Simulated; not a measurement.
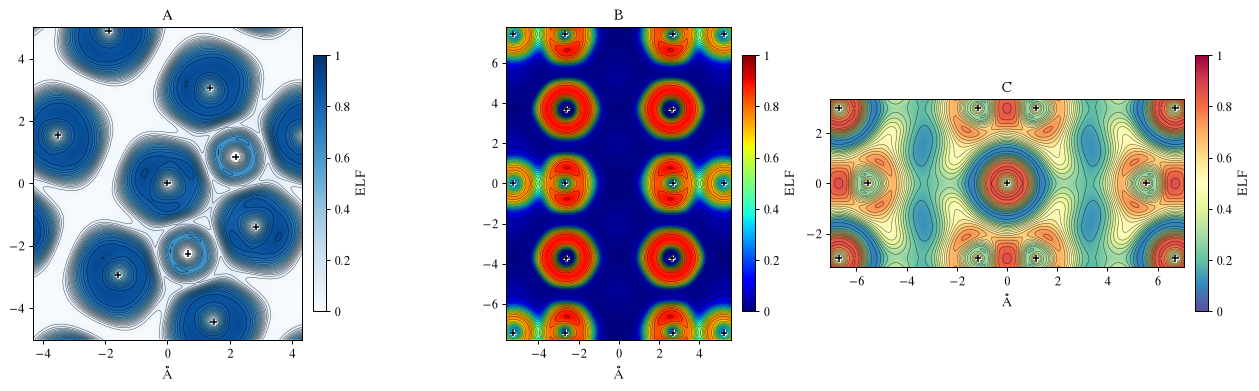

The ELF of 3 systems, each on a plane through atoms (crosses mark nuclei in the plane).

All numbers below come from DFT, PAW plane waves, PBE.

System 1: TiCl3, the (11̄0) plane of the calculation cell with its axes reversed. Space group C2/m; built by placing these elements on a known structure type; not relaxed (largest force 1.1 eV/Å); computed pressure about 7 GPa in this cell; not the lowest SCF solution found, which lies 12 meV/atom lower; site moments Ti: +0.6 μB (×2) and −0.6 μB (×2) in one cell of 16 atoms (antiferromagnetic in this solution, which needn't be the ground state, with some nearest magnetic neighbours parallel and some opposed); spin-polarised.

System 2: YSi2, the (110) plane of the conventional cell. Space group I4₁/amd; built by placing these elements on a known structure type.

```yaml
crystal:
  lattice:
    - [4.23045, 0.00000, 0.00000]
    - [0.00000, 4.23045, 0.00000]
    - [0.00000, 0.00000, 13.41676]
  atoms:
    - { symbol: Y, position: [0.00000, 0.00000, 0.00000] }
    - { symbol: Y, position: [0.50000, 0.50000, 0.50000] }
    - { symbol: Y, position: [0.00000, 0.50000, 0.25000] }
    - { symbol: Y, position: [0.50000, 0.00000, 0.75000] }
    - { symbol: Si, position: [0.00000, 0.00000, 0.41400] }
    - { symbol: Si, position: [0.50000, 0.50000, 0.91400] }
    - { symbol: Si, position: [0.50000, 0.00000, 0.16400] }
    - { symbol: Si, position: [0.00000, 0.50000, 0.66400] }
    - { symbol: Si, position: [0.50000, 0.00000, 0.33600] }
    - { symbol: Si, position: [0.00000, 0.50000, 0.83600] }
    - { symbol: Si, position: [0.00000, 0.00000, 0.58600] }
    - { symbol: Si, position: [0.50000, 0.50000, 0.08600] }
```

System 3: Cs2SeCl6, the (011) plane of the conventional cell. Space group Fm-3m; built by placing these elements on a known structure type; not relaxed (largest force 1.0 eV/Å).

> Match each panel to its system.

Panel A is system 1, TiCl3: the plane holds Cl and Ti. Ti–Cl (2.35 Å): the ELF peaks at about 0.85 in the valence shell of Cl, 0.7 Å from its nucleus, and is about 0.40 at the midpoint. Panel B is system 3, Cs2SeCl6: the plane holds Se, Cs and Cl. Se–Cl (2.57 Å): the ELF peaks at about 0.80 in the valence shell of Cl, 0.8 Å from its nucleus, and drops to about 0.50 between the two atoms. Panel C is system 2, YSi2: the plane holds Y and Si. Si–Si (2.31 Å): the ELF peaks at about 0.85 between the atoms.

Timing: 3 timed runs behind this (inputs of 6 to 16 atoms) took 49 s to 2.3 min of wall time each, on 1 to 2 threads (processor not recorded). The program was a development build.
